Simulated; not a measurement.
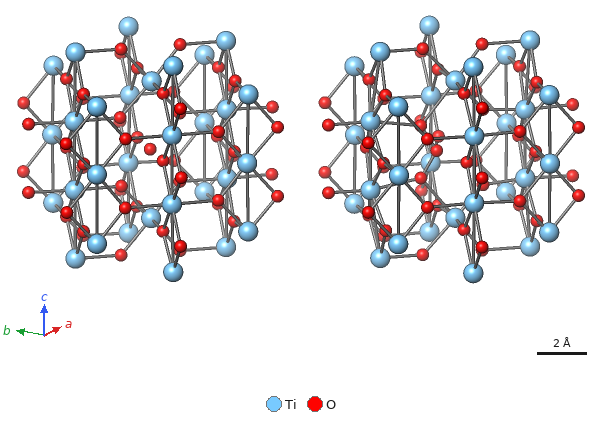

Two geometries of a defect cell of composition Ti$_{23}$O$_{49}$, drawn at one scale. One is the start of a relaxation, the other its converged end. Style: ball-and-stick. Shown: the atoms within 5.8 Å of the atom that moves most (axes of the cell of the calculation (origin shifted)), from a free direction.

Level of theory: DFT, PBEsol, PAW, plane waves. Set-up: plane-wave cutoff 420 eV; k-point mesh 1 × 1 × 1; mesh shifted by (0.25, 0.25, 0.25); collinear spin; atoms relaxed in a fixed cell; force threshold 0.03 eV/Å; at most 80 steps.

Which one is relaxed?

The right one is the relaxed one. After 15 geometry steps the energy has fallen by 4.024 eV per cell of the calculation. Largest force component: 1.2 eV/Å at the start, 0.012 eV/Å at the end. The atom that moves furthest is an O atom (0.63 Å along [−1 1 0]). By element the largest moves are O 0.63 Å, Ti 0.27 Å. The cell doesn't change. Some distances before and after: O–O 1.939 → 1.311 Å, O–Ti 1.957 → 2.344 Å, O–Ti 1.984 → 2.344 Å, O–Ti 1.961 → 2.187 Å. New near contacts form, among them: O–O (1.93 → 1.31 Å), O–O (1.94 → 1.31 Å). Bond angles that change, for instance: Ti–O–Ti 132.9° → 119.9°, Ti–O–Ti 130.4° → 120.0°, Ti–O–Ti 96.2° → 104.1°. The program noted that the starting moments weren't kept.

Run time: the PBEsol relaxation behind this (72 atoms in its input) took 41 s of wall time on one NVIDIA GB300 GPU, with 8 threads of Arm Neoverse V2. The command was `dft run in.yaml --threads 8 --pin off --max-ram 118750MiB --runs-dir r --events-out ev --progress --plain --backend cuda --devices 0,`. The host was shared, so the time is rough. The program was a development build.
